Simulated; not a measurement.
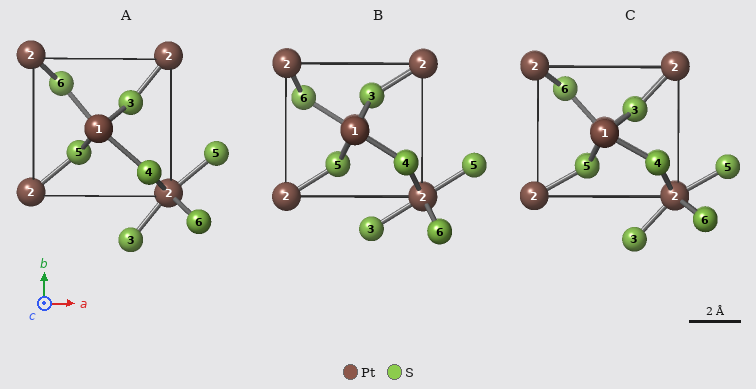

3 geometries from one relaxation of a crystal of PtS₂ (built on the MgH2-136 type type), in shuffled order. A ball-and-stick model of the cell of the calculation, seen along the c axis.

Case: shaken.

All numbers below come from DFT, PBEsol, plane waves, PAW. Set-up: plane-wave cutoff 420 eV; k-point mesh 4 × 4 × 4; occupations fermi dirac; smearing width 0.05 eV; no spin polarisation; cell and atoms relaxed; force threshold 0.01 eV/Å; at most 120 steps.

Put them in the order of the run, from the start to the converged end.

Answer. A, C, B. They are steps 0, 5, 15, at +500 meV per atom, +43.0 meV per atom relative to the last. The largest move relative to the cell is that of S3, 0.60 Å along [−2 2 −1]. Largest moves by element: S 0.60 Å, Pt 0.24 Å. The volume changes by −6.0 %, with a 5.466 → 5.424 Å (−0.8 %), b 5.460 → 5.284 Å (−3.2 %), c 3.750 → 3.669 Å (−2.2 %), α 88.6° → 90.0°, β 90.1° → 90.0°, γ 90.4° → 90.0°. Near-neighbour distances that change, for instance: S3–S5 4.040 → 2.880 Å, S4–S6 4.019 → 2.880 Å, Pt2–S4 1.910 → 2.385 Å, Pt1–S4 2.659 → 2.405 Å. Among the angles between lasting bonds that change: S4–Pt2–S4 117.0° → 100.5°, Pt2–S4–Pt2 117.0° → 100.5°, S4–Pt2–S6 164.1° → 180.0°. The space group (tolerance 0.01 Å) goes from P1 (No. 1) to Pnnm (No. 58). The energy falls by 500 meV per atom in 13 accepted moves (15 points after the start). The largest force component goes from 9.1 to 0.00059 eV/Å. The pressure goes from 9.45 to 0.00 GPa. The line search rejected the trial step at point 9 of the run, counted from 0. The SCF was repeated once at an unchanged geometry on a basis and grid sized afresh for the cell, which shifted the energy by 0.2 meV per atom at most. Cost: 90 s on 2 threads of Arm Neoverse V2 (shared host), peak memory 0.4 GiB.

Limits of the set-up: the k-point mesh may be coarse for a cell with partly filled bands.
